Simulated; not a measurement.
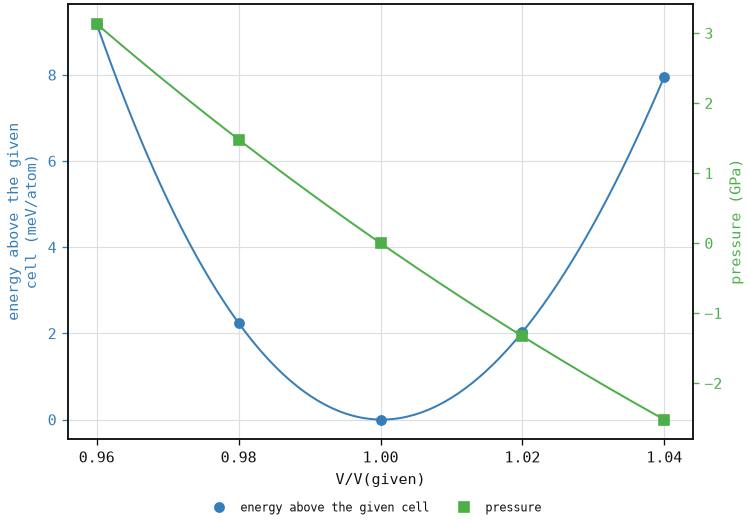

Figure. Energy above the given cell and pressure against V/V(given) for GdAg, space group Pm-3m (No. 221) (cell built by us, not taken from a database).

V(given) is 24.15 Å³/atom.

The energy above the given cell is 9.18 meV/atom at V/V(given) 0.96 and 7.96 meV/atom at 1.04; the lowest computed point is at V/V(given) 1.00 (0.00 meV/atom). The pressure falls from 3.13 GPa at V/V(given) 0.96 to −2.52 GPa at 1.04, and changes sign near 1.00. The bulk modulus is 70.8 GPa. The bulk modulus pressure slope is 3.72. The gap on the k mesh is 0 eV.

Calculation: plane-wave density functional theory, PAW datasets, Gaussian smearing 0.05 eV: equation of state, the given zero-pressure cell scaled in volume with shape and atoms relaxed (as far as symmetry leaves them free). Level: r2SCAN with D4, collinear spin. Hubbard U_eff: Gd 4 eV. The state reached is ferromagnetic.

| setting | value |
| --- | --- |
| exact exchange fraction | 0 |
| fraction rule | fixed |
| exchange screening | 0 1/Å |
| wave cutoff | 500 eV |
| k mesh | 8×8×8 |

Cell as given: a = 3.642 Å, b = 3.642 Å, c = 3.642 Å, α = 90.00°, β = 90.00°, γ = 90.00°; 2 atoms.

Note: filled bands differ between k-points; no spin-orbit coupling, which matters for these elements; not tested for a lower state; state of the open shells carried from another run.

Timing: 5 of the runs behind this (inputs of 2 atoms) took 9.3 to 44 s of wall time each (median 9.8 s), on 4 threads of Arm Neoverse V1. Launch command: `dft run input.yaml --threads 4 --pin off --max-ram 6144MiB --backend cpu --events-out ev --progress --plain --runs-dir out`. The hosts were shared, so the times are rough. The program was a development build.
